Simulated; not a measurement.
System: HfN, space group Fm-3m (No. 225) (one of a set of cubic test structures, which need not be the stable phase).

One of the inputs:
```
crystal:
  lattice:
    - [0.0, 2.249798199679, 2.249798199679]
    - [2.249798199679, 0.0, 2.249798199679]
    - [2.249798199679, 2.249798199679, 0.0]
  atoms:
    - { symbol: Hf, position: [0.0, 0.0, 0.0] }
    - { symbol: "N", position: [0.5, 0.5, 0.5] }
kpoints:
  mp_grid: { grid: [4, 4, 4] }
hamiltonian:
  xc: hse06
  pseudopotentials: { kind: paw }
scf:
  occupations: { method: fermi_dirac, width: 0.1 }
  convergence: { dr2_threshold: "1e-10 eV" }
  exx: { energy_threshold: "2e-8 eV" }
output:
  forces: true
  stress: true
  eigenvalues: true
```

Run as:
```bash
dft run input.yaml --threads 2
```

Method: equation of state of a cubic crystal from periodic Kohn-Sham density functional theory without spin, third-order Birch-Murnaghan fit to the free energies; pressure corrected for the finite basis (development build). Level: HSE06.

structure type rock salt; atoms in cell 2; space group number 225; lattice centring face-centred primitive; k mesh 4×4×4; occupation method Fermi–Dirac; occupation width 0.1 eV; wave cutoff 420 eV; datasets soft-1 PAW; density tolerance 1e-10 eV; bands 20; density cutoff ratio 4; search for lower states default; exchange singularity Wigner-Seitz.

Predict the energy above the lowest point and pressure against volume. The volume takes the values 10.69, 11.04, 11.39, 11.74, 12.08 Å³/atom.

A third-order Birch–Murnaghan fit gives V0 = 11.56 Å³/atom, B0 = 284 GPa and B′ = 4.5. The energy above the lowest point is 65.0 meV/atom at volume 10.69 Å³/atom and 16.9 meV/atom at 12.08 Å³/atom; the lowest computed point is at volume 11.74 Å³/atom (0.0 meV/atom), and no other minimum shows among the points. The pressure falls from 26.5 GPa at volume 10.69 Å³/atom to −11.4 GPa at 12.08 Å³/atom, and changes sign near 11.57 Å³/atom.

| volume (Å³/atom) | energy above the lowest point (meV/atom) | pressure (GPa) |
| --- | --- | --- |
| 10.69 | 65.0 | 26.5 |
| 11.04 | 20.7 | 14.6 |
| 11.39 | 0.0 | 4.5 |
| 11.74 | 0.0 | −4.1 |
| 12.08 | 16.9 | −11.4 |

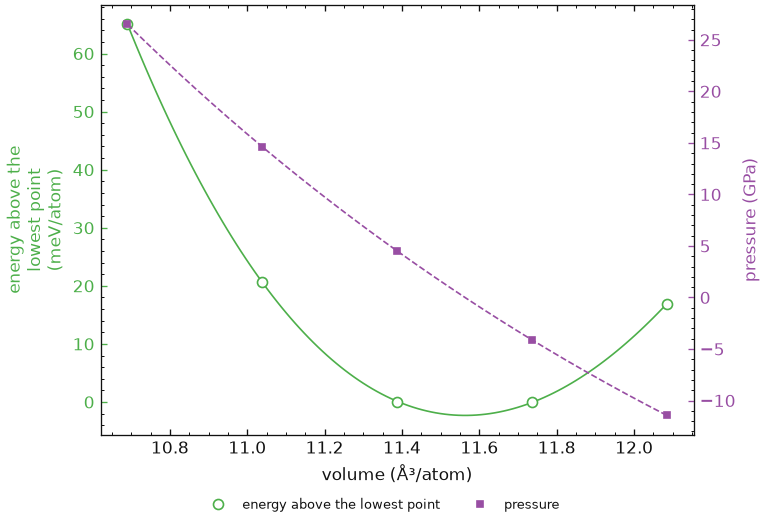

Caveats: coarse k-mesh, values are not converged in k.
